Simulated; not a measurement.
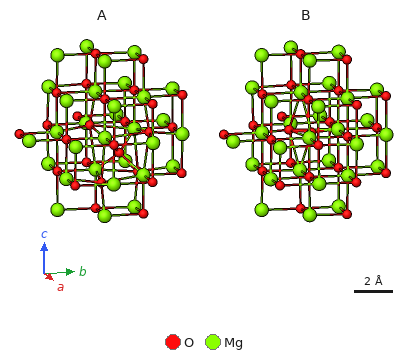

Two geometries of a defect cell of composition O33Mg32 (cell charge −2), drawn at one scale. One is the start of a relaxation, the other its converged end. Style: ball-and-stick. Shown: the atoms within 5.0 Å of the atom that moves most (axes of the cell of the calculation (origin shifted)), slightly off an axis.

Theory: DFT, PBEsol, PAW, plane waves. Settings: plane-wave cutoff 420 eV; k-point mesh 1 × 1 × 1; mesh shifted by (0.25, 0.25, 0.25); no spin polarisation; atoms relaxed in a fixed cell; force threshold 0.03 eV/Å; at most 80 steps.

### Which one is relaxed?

Structure A is the relaxed one. An O atom moves most: 1.28 Å along [1 1 −2]. By element the largest moves are O 1.28 Å, Mg 0.10 Å. The cell stays as it was. Among the contacts that change: Mg–O 2.227 → 3.537 Å, Mg–O 3.120 → 1.839 Å, O–O 1.423 → 2.289 Å, Mg–O 2.251 → 1.838 Å. New near contacts form, among them: Mg–O (3.12 → 1.84 Å). Near contacts open, among them: Mg–O (2.23 → 3.54 Å). Bond angles that change, for instance: O–Mg–O 162.5° → 125.4°, O–Mg–O 160.7° → 125.4°, O–Mg–O 90.2° → 125.2°. After 12 geometry steps the energy has fallen by 7.464 eV per cell of the calculation. The largest force component goes from 6.1 to 0.016 eV/Å. Cost: 11 s on 1 × NVIDIA GB300 Max-Q with 8 threads of Arm Neoverse-V2, peak memory 1.7 GiB.

Limits of the set-up: the periodic images lie only 8.4 Å apart, so the values are limited by the cell's size; the cell is charged, on a uniform background, and energies carry no finite-size correction.
